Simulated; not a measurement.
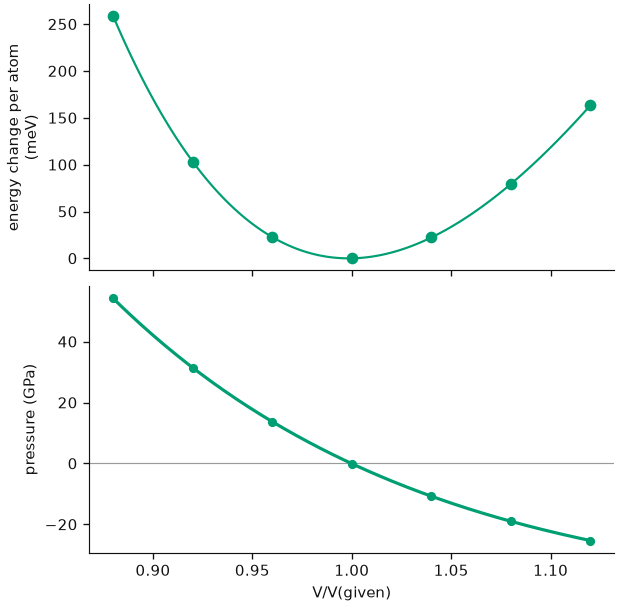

The plot gives the computed energy change per atom and pressure against V/V(given) for Pt, space group P6_3/mmc (No. 194).

Cell as given: a = 2.738 Å, b = 2.738 Å, c = 9.132 Å, α = 90.00°, β = 90.00°, γ = 120.00°; 4 atoms.

Method: plane-wave DFT, scalar-relativistic PAW made under PBE with cores redone for the functional, no dispersion; the given relaxed cell is scaled uniformly, energy at zero smearing counts from the unscaled cell, pressure at the given Fermi-Dirac smearing is positive in compression. Level: LDA, no spin polarisation.

wave cutoff 420 eV; smearing width 0.1 eV; k mesh 17×17×5.

V(given) is 14.82 Å³/atom.

### What equilibrium volume and bulk modulus follow from the curve?

A third-order Birch–Murnaghan fit gives V0 = 14.79 Å³/atom, B0 = 304 GPa and B′ = 5.3.

### How does the pressure vary with V/V(given)?

It falls from 54.19 GPa at V/V(given) 0.88 to −25.30 GPa at 1.12, and changes sign near 1.00.

Cost: 7 timed runs behind this (inputs of 4 atoms) needed 4.7 to 7.1 s of wall time each (median 5.6 s), on 2 threads (processor not recorded). The program was a development build.
